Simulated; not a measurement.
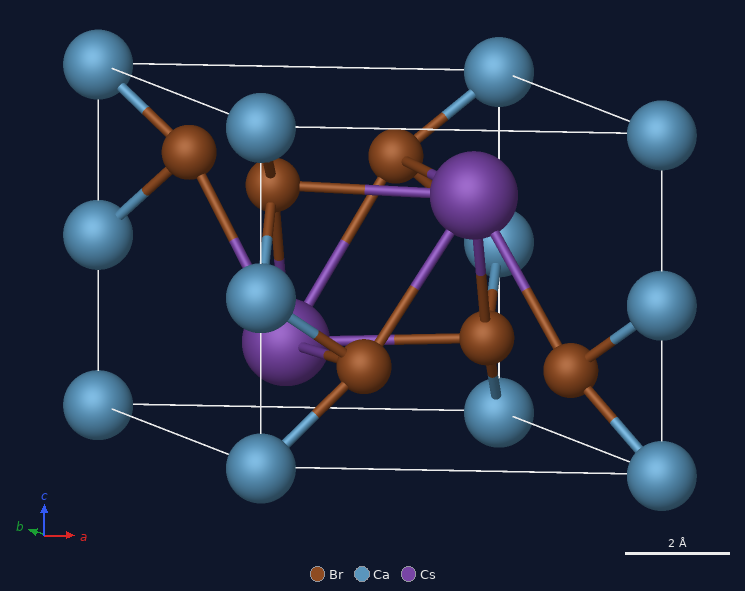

Structure drawing (ball-and-stick), viewed slightly off an axis. The conventional unit cell is outlined; an atom on or near a face, edge or corner is repeated at each equivalent position. Cell: a = 7.80 Å, b = 7.80 Å, c = 6.69 Å, α = 90.00°, β = 90.00°, γ = 120.00°.

The picture shows a generated cell, made by putting these elements into a known structure type (the compound may or may not exist in this form); the geometry isn't optimised. An electronic-structure calculation with the program was run on it.

Question: State composition, symmetry and coordination.

Answer: The structure is one of CsCaBr$_{3}$. The structure has P6_3mc (No. 186) symmetry and a primitive hexagonal lattice. The cell holds 10 atoms (2 Cs, 2 Ca, 6 Br), Z = 2. The coordination shell of Br holds four Cs and two Ca in a distorted octahedral arrangement (about 3.9 to 4.2 Å to Cs, 2.6 to 2.9 Å to Ca). Around each Ca lie six Br in a distorted octahedral arrangement at about 2.6 to 2.9 Å. Each Cs is bonded to twelve Br in a distorted anticuboctahedral arrangement at about 3.9 to 4.2 Å. The bonds build a three-dimensional framework.

Results below were computed with DFT, PAW plane waves, r2SCAN; the settings were an energy cutoff of 500 eV, k-points about 0.23 Å⁻¹ apart, Fermi-Dirac smearing of 0.1 eV, no spin polarisation.

Question: Classify it as metallic or gapped, with the value.

Answer: An insulator at this level, with a gap of 4.88 eV on the k-mesh.

Question: What does a Bader analysis give?

Answer: Cs +0.88 e; Ca +1.48 e; Br -0.79 e.

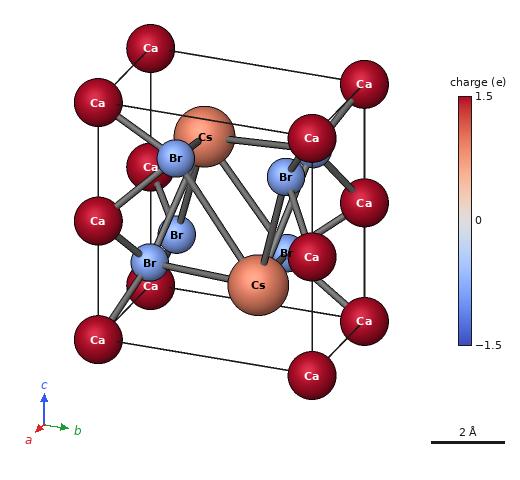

The atoms coloured by those charges. The run's cell of 10 atoms is drawn, so axes and origin can differ from the first picture.

Question: Is this the optimised geometry for these settings?

Answer: No. The largest force is 1.29 eV/Å, on Ca. The pressure is 3.5 GPa, so the cell would expand.

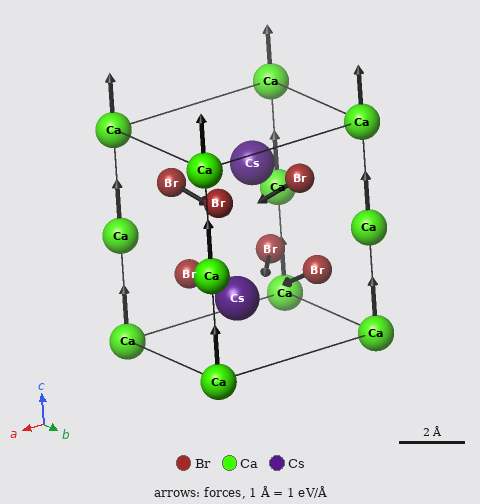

The forces as arrows. The run's cell of 10 atoms is drawn, so axes and origin can differ from the first picture.

The run behind this (10 atoms in its input) took 3.5 min (wall time) on one thread (processor not recorded). The program was a development build.
